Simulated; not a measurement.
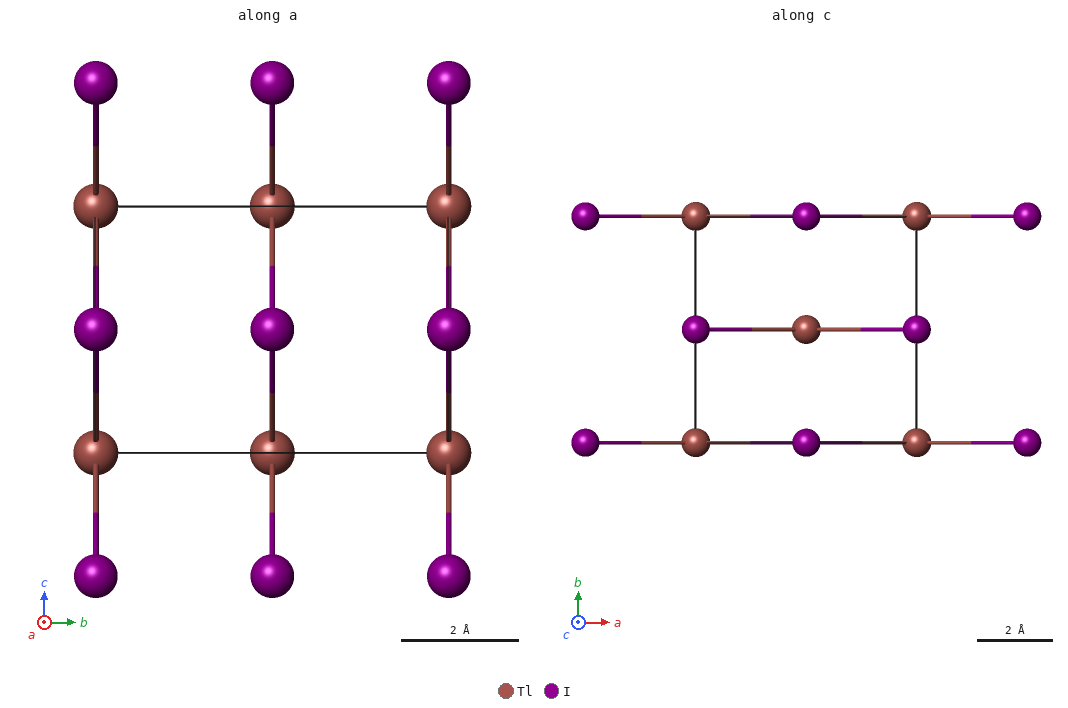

View along the a axis and along the c axis, drawn as a polyhedral model. The conventional unit cell is outlined; an atom on or near a face, edge or corner is repeated at each equivalent position. A few atoms beyond the faces are included.

TlI, space group Cmmm (No. 65), a = 5.93 Å, b = 6.07 Å, c = 4.24 Å, α = 90.00°, β = 90.00°, γ = 90.00°.

Setup: DFT, PBE, plane waves, PAW; a basis cut at 420 eV, k-points about 0.25 Å⁻¹ apart, Fermi-Dirac smearing of 0.02 eV, no spin polarisation.

Is it conducting or gapped at this level?

Answer. A semiconductor at this level, with a gap of 1.66 eV, indirect; the smallest direct gap is 2.02 eV.

Under what pressure is the structure?

Answer. The computed pressure is 0.5 GPa (compressed: it would expand).

Provenance: a structure type filled with these elements by a generator (whether the compound takes this form wasn't checked). The cell was then strained or its atoms displaced on purpose. It went into a calculation with the program.

Timing: the PBE single point behind this (2 atoms in its input) took 3.2 s on 4 threads (processor not recorded). Launch command: `dft run input.yaml --threads 4 --pin off --max-ram 3686MiB --backend cpu --events-out ev --progress --plain --runs-dir out`. The program was a development build.
